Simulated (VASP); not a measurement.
Consider Ta.

The calculation's input:

```
SYSTEM = Ta
ALGO = Fast
EDIFF = 1E-7
ENCUT = 520
GGA = PE
ISIF = 2
ISMEAR = 0
LASPH = .TRUE.
LCHARG = .TRUE.
LELF = .TRUE.
LREAL = .FALSE.
LVHAR = .TRUE.
LWAVE = .FALSE.
NBANDS = 54
NELM = 100
PREC = Accurate
SIGMA = 0.1
```

Run with:

```sh
cat potpaw_PBE.64/Ta_pv/POTCAR > POTCAR
mpirun -np 1 vasp_std > vasp.out
```

Below, planes, directions and counts refer to the conventional cell (a = 5.31 Å, b = 5.31 Å, c = 5.31 Å, α = 90.00°, β = 90.00°, γ = 90.00°).

Space group Pm-3n; a generated structure, not necessarily the stable one.

Computed with Kohn-Sham DFT of a periodic cell, PBE, VASP PAW PBE potentials, recommended in VASP 6.6.1.

Q: Predict the valence pseudo-density and electron localisation function between the atoms.

A: Ta–Ta (2.66 Å): ρ at the midpoint is about 0.41 e/Å³; the ELF is about 0.30 at the midpoint; no shared electron pair shows on this line.
Ta–Ta (2.97 Å): the density is about 0.27 e/Å³ at the midpoint; the ELF is about 0.30 at the midpoint.

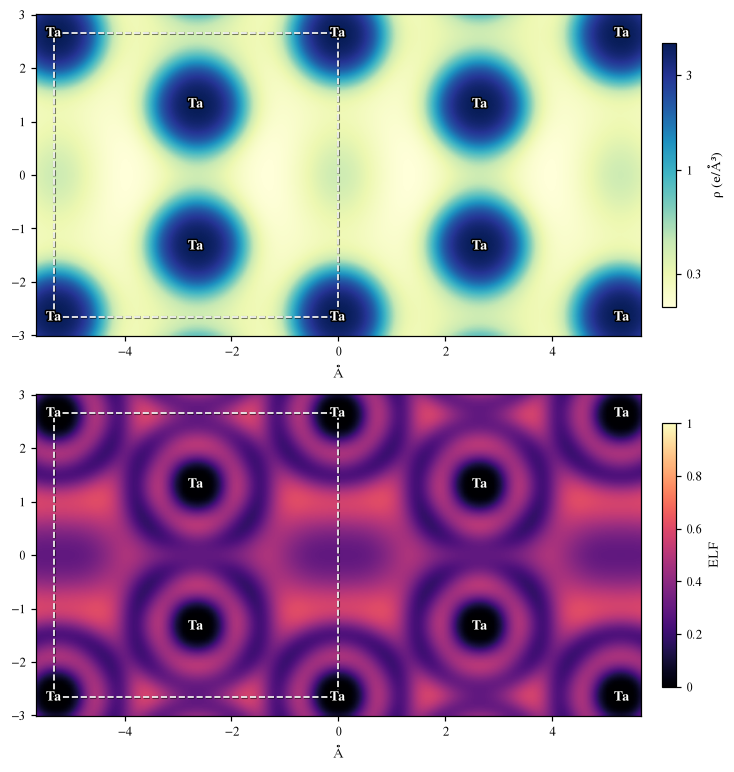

Computed valence pseudo-density and electron localisation function on the (001) plane of the conventional cell, in this order. 

Run time: the PBE single point behind this (8 atoms in its input) needed 2.3 min (wall time) on one MPI rank of Intel Xeon 6975P-C (Granite Rapids). The host was shared with other jobs, which can slow a run.
